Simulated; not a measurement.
**Run report: AlP, single-point calculation**

The run: single-point calculation of AlP (P6₃/mmc, 4 atoms in the cell). Method and program: DFT, PBEsol, plane waves, PAW.

The structure was built on a prototype by a generator. The geometry comes from this level: r2SCAN.

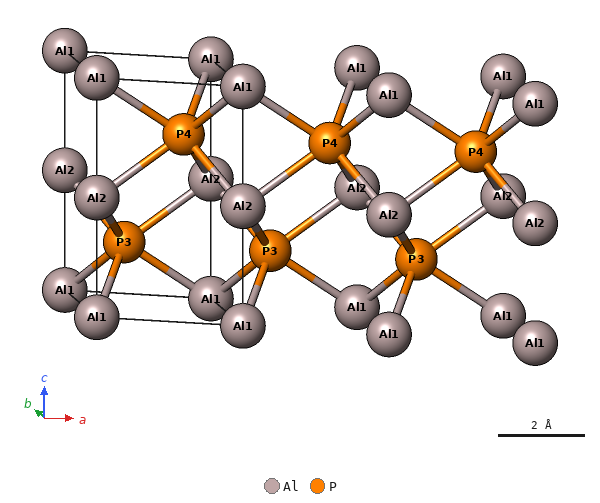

**Figure 1.** The structure (ball-and-stick view of the cell of the calculation, repeated 3 × 1 × 1, seen slightly off an axis; atoms are numbered from 1 in the order of the input). An atom can appear more than once, as a periodic image.

Input file:
```yaml
crystal:
  lattice:
    - [3.5985835822, 0.0, 0.0]
    - [-1.7992917911, 3.1164647999, 0.0]
    - [0.0, 0.0, 5.7012315952]
  atoms:
    - { symbol: Al, position: [0.0, 0.0, 0.0] }
    - { symbol: Al, position: [0.0, 0.0, 0.5] }
    - { symbol: P, position: [0.3333333333, 0.6666666667, 0.25] }
    - { symbol: P, position: [0.6666666667, 0.3333333333, 0.75] }
kpoints:
  mp_grid: { grid: [6, 6, 4] }
hamiltonian:
  xc: pbesol
scf:
  occupations: { method: fermi_dirac, width: 0.02 }
  n_extra_bands: 5
  max_iter: 100
output:
  forces: true
  stress: true
  eigenvalues: true
total_charge: 100
```

Machine: 4 threads of Arm Neoverse N1, 54 GiB of memory available, shared host.

Launched with:
```bash
dft run input.yaml --threads 4 --pin off --max-ram 3686MiB --backend cpu --events-out ev --progress --plain --runs-dir out
```

The program's output:
```
Error: inconsistent input (total_charge): 100 leaves -84.000 electrons of the 16 valence electrons — a charged cell must keep at least one electron
```

What the run reported:

```tsv
quantity	value
outcome	refused by the program
space group (tolerance 0.01 Å)	P6₃/mmc (194)
```

What went wrong:

Some settings of this run were drawn to be unusual or wrong. The program refused the input: “inconsistent input (total_charge): 100 leaves -84.000 electrons of the 16 valence electrons — a charged cell must keep at least one electron”

Cost: the run behind this (4 atoms in its input) lasted 0.12 s of wall time on 4 threads of Arm Neoverse N1. The machine was shared, so the time is rough. The program was a development build.
